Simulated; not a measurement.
LuAs

```
Lu As
1.0
     6.31076    0.00000    0.00000
     0.00000    0.00000   -6.31076
     0.00000    6.31076    0.00000
Lu As
4 4
Cartesian
  3.1554 0.0000 -3.1554
  0.0000 3.1554 -3.1554
  0.0000 0.0000 0.0000
  3.1554 3.1554 0.0000
  1.5777 1.5777 -4.7331
  4.7331 4.7331 -4.7331
  4.7331 1.5777 -1.5777
  1.5777 4.7331 -1.5777
```

Space group F-43m; started from the zincblende prototype, which need not be the ambient phase.

Theory: DFT, HSE06, plane waves, PAW.

What will maps of the valence pseudo-density and electron localisation function show?

Lu–As (2.73 Å): ρ is about 0.35 e/Å³ halfway; the ELF is about 0.45 at the midpoint.

Does the calculation make it a metal, or give it a gap?

It is gapped, with a Kohn–Sham gap of 2.4 eV on the k-point mesh (the band edges may lie off the mesh, which would make the gap smaller).

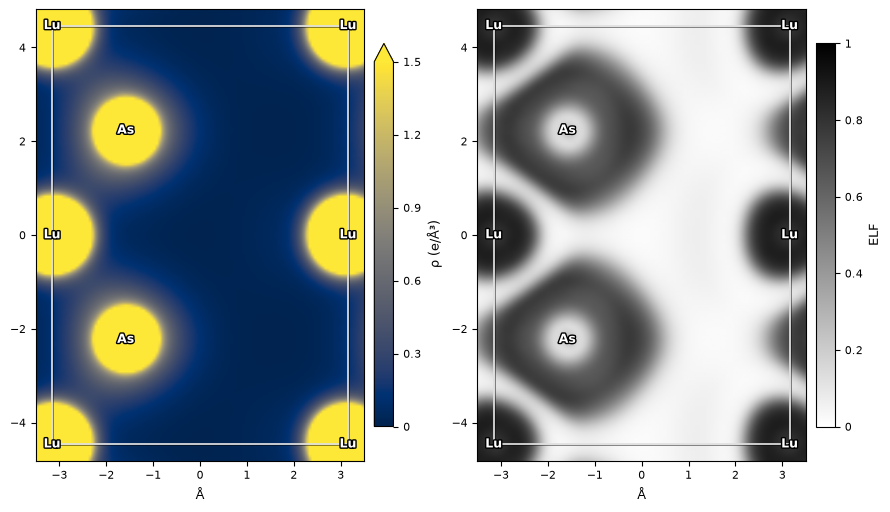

Computed valence pseudo-density and electron localisation function on the (011) plane of the conventional cell, in this order. 

Core electrons are frozen (PAW), and the valence fields are smoothed inside the atomic spheres.

The HSE06 single point behind this (2 atoms in its input) needed 19 s (wall time) on 4 threads of Arm Neoverse N1, with a peak memory of 0.9 GiB. Command: `dft run input.yaml --threads 4 --pin off --max-ram 3686MiB --backend cpu --events-out ev --progress --plain --runs-dir out`. The host was shared with other jobs. The program was a development build.
